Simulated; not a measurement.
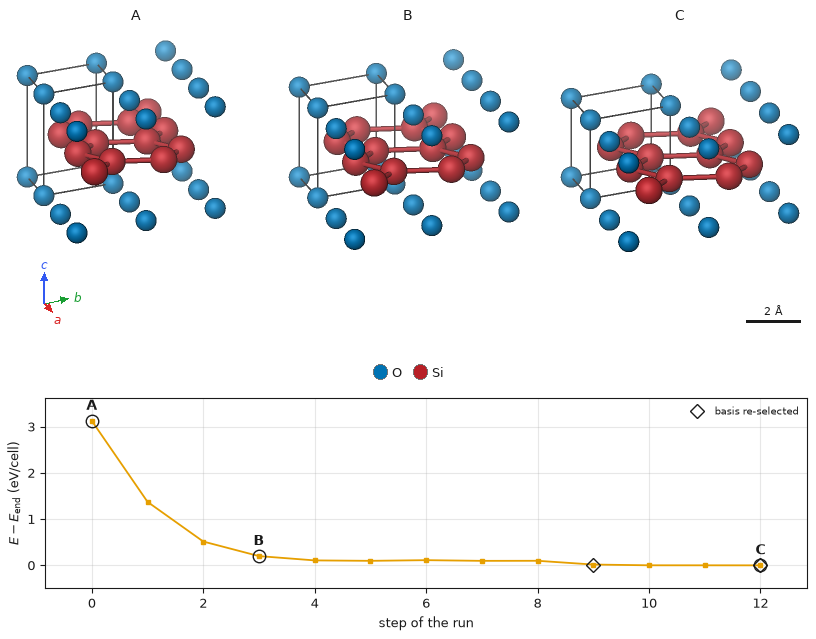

Frames of a relaxation of solid Si2O (a generated structure, set up in P6/mmm), marked on the history of the run. The picture is a ball-and-stick view of the cell of the calculation, repeated 3 × 2 × 1 with one cell outlined, seen slightly off an axis.

The start is a swapped structure.

The calculation used DFT, PAW plane waves, PBE. Set-up: plane-wave cutoff 420 eV; k-point mesh 12 × 12 × 6; occupations methfessel paxton; smearing width 0.0159 eV; no spin polarisation; cell and atoms relaxed; force threshold 0.03 eV/Å; at most 40 steps.

> What happens along the run?

No atom moves by more than 0.005 Å relative to the cell. The volume changes by +3.7 %, with a = b 3.371 → 3.900 Å (+15.7 %), c 3.850 → 2.982 Å (−22.5 %). Near-neighbour distances that change, for instance: Si–Si 3.850 → 2.982 Å, Si–Si 1.946 → 2.252 Å. The space group stays P6/mmm (No. 191). After 10 accepted moves (12 points after the start) the energy has fallen by 3.127 eV per cell of the calculation. With the target pressure of 5 GPa, the enthalpy E + pV changes by −3.083 eV per cell of the calculation. All forces vanish by symmetry, so only the cell relaxes. The pressure goes from 59.73 to 5.00 GPa. At 2 points the geometry stayed and the basis and grid were re-selected for the new cell (energy shift of 81.5 meV per cell of the calculation at most each time). Energy changes below include the shifts from bases selected anew. From step 0 to 3: volume +10.2 %, energy −2.927 eV per cell of the calculation. From step 3 to 12: volume −5.9 %, energy −0.200 eV per cell of the calculation.

The run behind this (3 atoms in its input) took 38 s (wall time) on 2 threads of Arm Neoverse N1, with a peak memory of 0.38 GiB. Command: `dft run input.yaml --threads 2 --pin off --max-ram 2560MiB --backend cpu --events-out ev --progress --plain --runs-dir out`. The host was shared, and the program was a development build.
